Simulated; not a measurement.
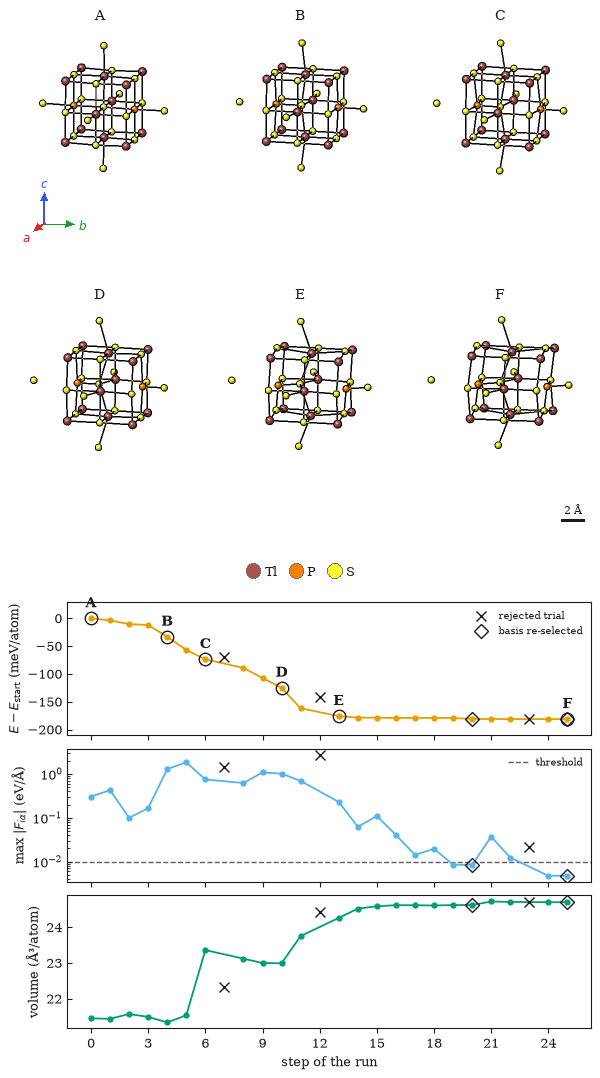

Frames of a relaxation of a crystal of Tl3PS4 (built on the Mg3NiO4-221 type type), marked on the history of the run. A ball-and-stick model of the atoms within 5.8 Å of the atom that moves most (axes of the cell of the calculation), seen slightly off an axis.

Case: shaken.

Method: DFT, PBEsol, plane waves, PAW. Set-up: plane-wave cutoff 420 eV; k-point mesh 4 × 4 × 4; occupations fermi dirac; smearing width 0.05 eV; no spin polarisation; cell and atoms relaxed; force threshold 0.01 eV/Å; at most 120 steps.

Q: What happens along the run?

A: The largest move relative to the cell is that of an S atom, 0.84 Å along −b. By element the largest moves are S 0.84 Å, P 0.39 Å, Tl 0.25 Å. Cell: a 5.712 → 5.639 Å (−1.3 %), b 5.494 → 6.244 Å (+13.6 %), c 5.469 → 5.639 Å (+3.1 %), α 90.6° → 87.0°, β 91.2° → 86.5°, γ 89.9° → 87.0°. Volume +15.2 %. Near-neighbour distances that change, for instance: P–S 2.805 → 4.206 Å, P–S 2.748 → 3.509 Å, P–S 2.835 → 2.158 Å, P–S 2.878 → 3.509 Å. Bond angles that change, for instance: Tl–S–Tl 177.9° → 141.2°, S–Tl–S 177.5° → 141.2°, S–Tl–S 89.5° → 120.5°. The space group (tolerance 0.01 Å) goes from P1 (No. 1) to Cm (No. 8). The energy falls by 181 meV per atom in 20 accepted moves (25 points after the start). Largest force component: 0.31 eV/Å at the start, 0.0048 eV/Å at the end. Pressure: 0.43 GPa at the start and −0.01 GPa at the end. The line search rejected the trial steps at points 7, 12, 23 of the run, counted from 0. At 2 points the geometry stayed and the basis and grid were re-selected for the new cell (energy shift of 1.8 meV per atom at most each time). Cost: 3.1 min on 4 threads of Arm Neoverse V1, on a shared host, peak memory 0.61 GiB. Energy changes below include the shifts from bases selected anew. From step 0 to 4: an S atom moves most (0.28 Å), volume −0.5 %, energy −33.1 meV per atom. From step 4 to 6: an S atom moves most (0.15 Å), volume +9.5 %, energy −40.5 meV per atom. From step 6 to 10: an S atom moves most (0.33 Å), volume −1.6 %, energy −51.2 meV per atom. From step 10 to 13: an S atom moves most (0.28 Å), volume +5.5 %, energy −50.9 meV per atom. From step 13 to 25: a Tl atom moves most (0.12 Å), volume +1.8 %, energy −5.4 meV per atom.
